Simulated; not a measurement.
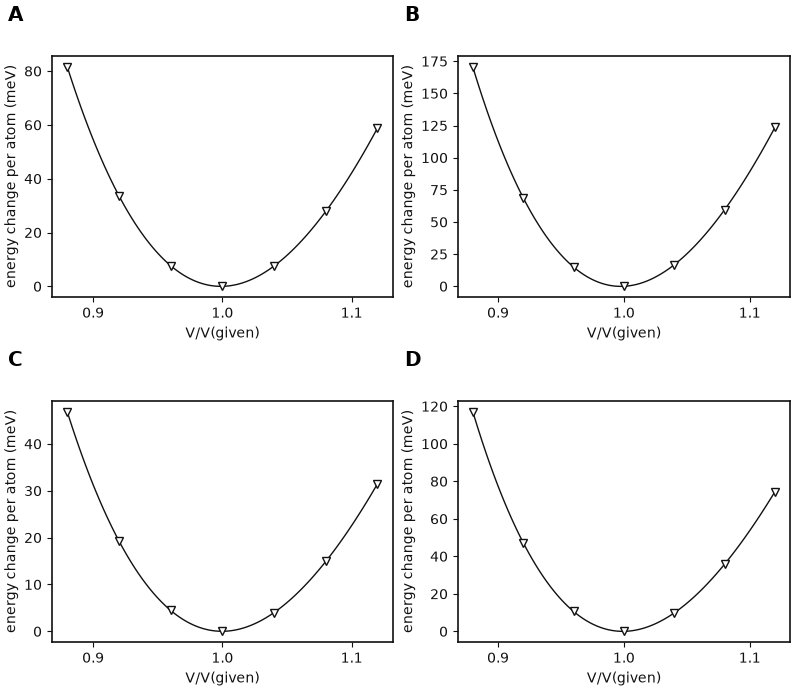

Each panel shows the energy change per atom against V/V(given) for one of these solids: B, Fd-3m (No. 227), 8.0 Å³/atom; Cu, P6_3/mmc (No. 194), 10.9 Å³/atom; Mg, Im-3m (No. 229), 21.6 Å³/atom; Ta, Pm-3m (No. 221), 19.3 Å³/atom.

Calculation: plane-wave DFT, scalar-relativistic PAW made under PBE with cores redone for the functional, no dispersion; the given relaxed cell is scaled uniformly, energy at zero smearing counts from the unscaled cell, pressure at the given Fermi-Dirac smearing is positive in compression. Level: LDA, no spin polarisation.

Question: Which panel belongs to which solid?

Answer: A is B (energy change per atom from 0.00 meV to 81.55 meV, V0 8.009 Å³/atom, B0 191 GPa); B is Ta (energy change per atom from 0 meV to 170 meV, V0 19.28 Å³/atom, B0 166 GPa); C is Mg (energy change per atom from 0.00 meV to 46.81 meV, V0 21.58 Å³/atom, B0 39.1 GPa); D is Cu (energy change per atom from 0 meV to 117 meV, V0 10.89 Å³/atom, B0 188 GPa).

Timing: 28 timed runs behind this needed 0.42 to 13 s of wall time each (median 0.77 s), on 2 threads of Arm Neoverse V2 (where recorded). Some hosts were shared, so the times are rough. The program was a development build.
